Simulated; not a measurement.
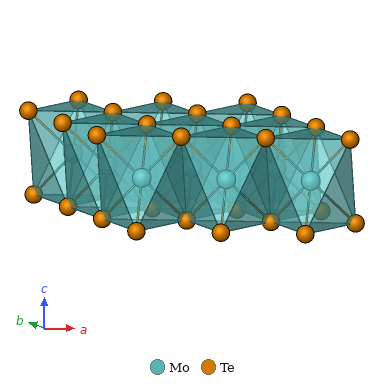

System: Te₂Mo (a slab or sheet, periodic in two directions). The picture shows the slab (repeated in the plane, vacuum cut away).

Starting cell:
```
CELL_PARAMETERS angstrom
3.44488 0.00000 0.00000
-1.72244 2.98335 0.00000
0.00000 0.00000 32.00000
ATOMIC_POSITIONS crystal
Mo 0.00000 0.00000 0.50000
Te 0.33333 0.66667 0.55867
Te 0.66667 0.33333 0.44133
```

Calculation: two copies of the given sheet stacked at its own cell, the upper one shifted in fractions of a and b and turned or not by 180 degrees, heights relaxed, the binding energy counts from two free sheets, negative where bound, plane waves with PAW datasets, Γ-centred k mesh. Level: PBE with D3(BJ), no spin polarisation.

```
       setting     value
   wave cutoff    420 eV
        k mesh   12×12×1
   occupations  Gaussian
smearing width    0.1 eV
      boundary  isolated
```

Key: 1 = shift (0, 0); 2 = shift (0.333, 0.667); 3 = shift (0.667, 0.333); 4 = shift (0.5, 0); 5 = turned, shift (0, 0); 6 = turned, shift (0.333, 0.667); 7 = turned, shift (0.667, 0.333); 8 = turned, shift (0.5, 0).

What does the calculation give for the binding energy of the bilayer in each stacking?

The lowest is no. 2, at −44.65 meV/Å²; the next, no. 6, is 3.80 meV/Å² higher. In rising order: no. 2 (−44.65), no. 6 (−40.85), no. 7 (−40.85), no. 8 (−36.77), no. 1 (−34.58), no. 4 (−31.35), no. 3 (−25.64), no. 5 (−24.69), in meV/Å². The distance between centres, in Å, is 7.088 for no. 1, 6.836 for no. 2, 7.629 for no. 3, 7.310 for no. 4, 7.668 for no. 5, 6.900 for no. 6, 6.900 for no. 7 and 7.066 for no. 8.

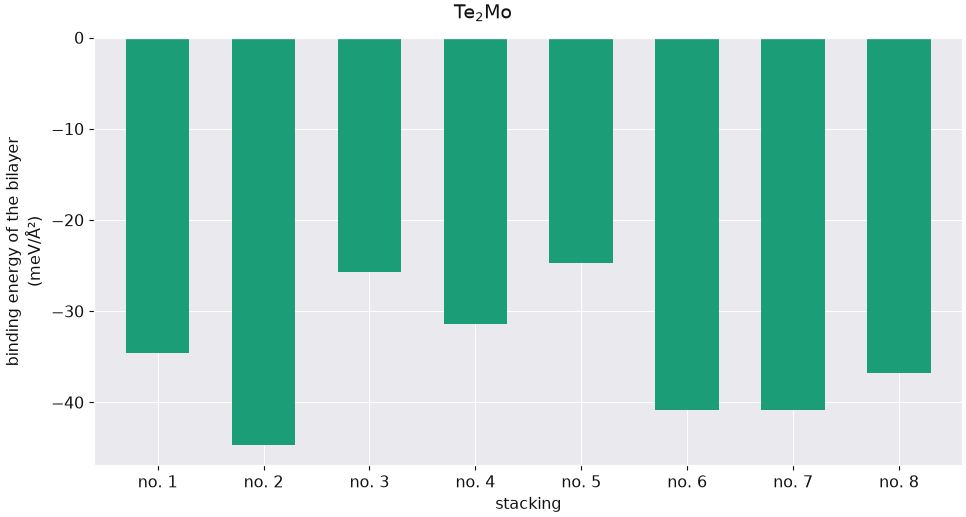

Keep in mind: bands overlap; xc potential rough in thin density.

Wall time of the runs: PBE+D3(BJ) cell relaxation (3 atoms), 6.4 s; PBE+D3(BJ) relaxation (8 runs, 6 atoms), 29 s to 1.8 min each. They ran on 2 threads of AMD EPYC 9R45 (Zen 5). Launch command: `dft run input.yaml --threads 2 --pin off --max-ram 5120MiB --backend cpu --events-out ev --progress --plain --runs-dir out`. Each time covers all that its run computed. The hosts were shared, so the times are rough. The program was a development build.
